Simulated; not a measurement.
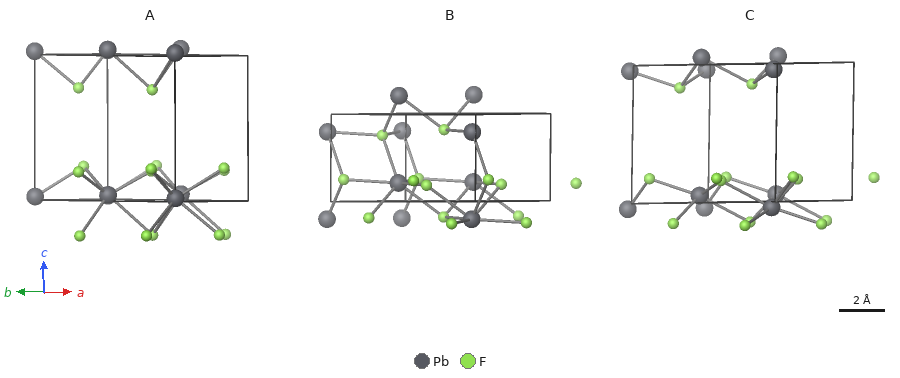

3 geometries from one relaxation of crystalline PbF₂ (built on the MoS2-187 type type), in shuffled order. The picture is a ball-and-stick view of the cell of the calculation, seen from a free direction.

Case: shaken.

Method: DFT, PBEsol, plane waves, PAW. Settings: plane-wave cutoff 420 eV; k-point mesh 6 × 6 × 4; occupations fermi dirac; smearing width 0.05 eV; no spin polarisation; cell and atoms relaxed; force threshold 0.01 eV/Å; at most 120 steps.

Q: Order the frames from highest to lowest energy.

A: A, C, B. They are steps 0, 23, 54, at +464 meV per atom, +126 meV per atom relative to the last. An F atom moves most relative to the cell: 2.26 Å along [2 −1 0]. Largest moves by element: F 2.26 Å, Pb 0.93 Å. Cell: a 3.688 → 3.795 Å (+2.9 %), b 7.269 → 7.528 Å (+3.6 %), c 6.476 → 3.889 Å (−39.9 %), α 89.9° → 91.4°, β 90.2° → 90.0°, γ 120.9° → 120.3°. Volume −35.6 %. Near-neighbour distances that change, for instance: F–Pb 5.577 → 2.571 Å, F–Pb 5.226 → 2.571 Å, F–Pb 2.201 → 4.609 Å, F–Pb 4.631 → 2.495 Å. Near contacts open, among them: F–Pb (2.20 → 4.61 Å), F–Pb (2.36 → 4.48 Å). Bond angles that change, for instance: F–Pb–F 135.8° → 69.4°, F–Pb–F 94.3° → 74.4°, F–Pb–F 72.1° → 67.7°. The space group (tolerance 0.01 Å) goes from P1 (No. 1) to P2_1/m (No. 11). After 47 accepted moves (54 points after the start) the energy has fallen by 464 meV per atom. Largest force component: 2.2 eV/Å at the start, 0.0012 eV/Å at the end. Pressure: −1.89 GPa at the start and −0.01 GPa at the end. The line search rejected the trial steps at points 12, 33, 52 of the run, counted from 0. The SCF was repeated 4 times at an unchanged geometry on a basis and grid sized afresh for the cell, which shifted the energy by 0.9 meV per atom at most. The run took 12 min on 2 threads of Intel(R) Xeon(R) Platinum 8375C CPU @ 2.90GHz (Ice Lake), with other jobs on the host, peak memory 0.62 GiB.
